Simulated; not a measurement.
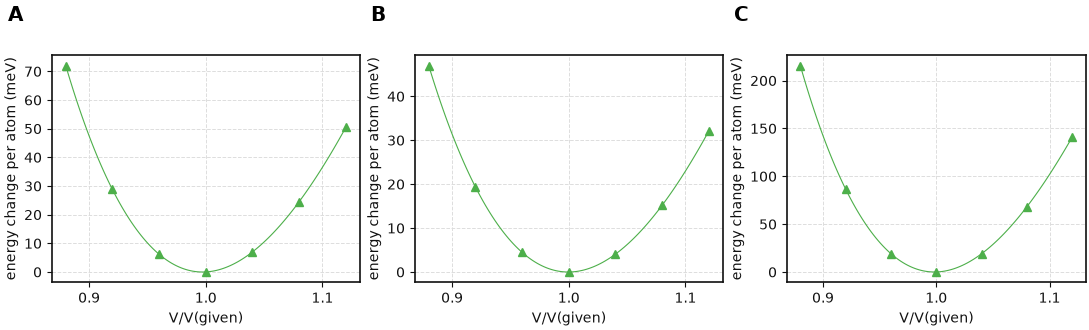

Each panel shows the energy change per atom against V/V(given) for one of these solids: Ru, Fm-3m (No. 225), 14.5 Å³/atom; Se, P6_3/mmc (No. 194), 25.0 Å³/atom; Si, Fm-3m (No. 225), 16.6 Å³/atom.

Method: plane-wave DFT, scalar-relativistic PAW made under PBE with cores redone for the functional, no dispersion; the given relaxed cell is scaled uniformly, energy at zero smearing counts from the unscaled cell, pressure at the given Fermi-Dirac smearing is positive in compression. Level: BLYP, no spin polarisation.

Which panel belongs to which solid?

Answer. A is Se (energy change per atom from 0.00 meV to 71.95 meV, V0 24.98 Å³/atom, B0 53 GPa); B is Si (energy change per atom from 0.00 meV to 46.96 meV, V0 16.6 Å³/atom, B0 51.5 GPa); C is Ru (energy change per atom from 0 meV to 215 meV, V0 14.49 Å³/atom, B0 264 GPa).

Run times: 21 timed runs behind this (BLYP equation of state) took 0.95 to 2.8 s of wall time each (median 1.4 s), on 2 threads of Intel Xeon 6975P-C (Granite Rapids) or Intel Xeon Platinum 8259CL (Skylake/Cascade Lake), where recorded. Some hosts were shared, and the program was a development build.
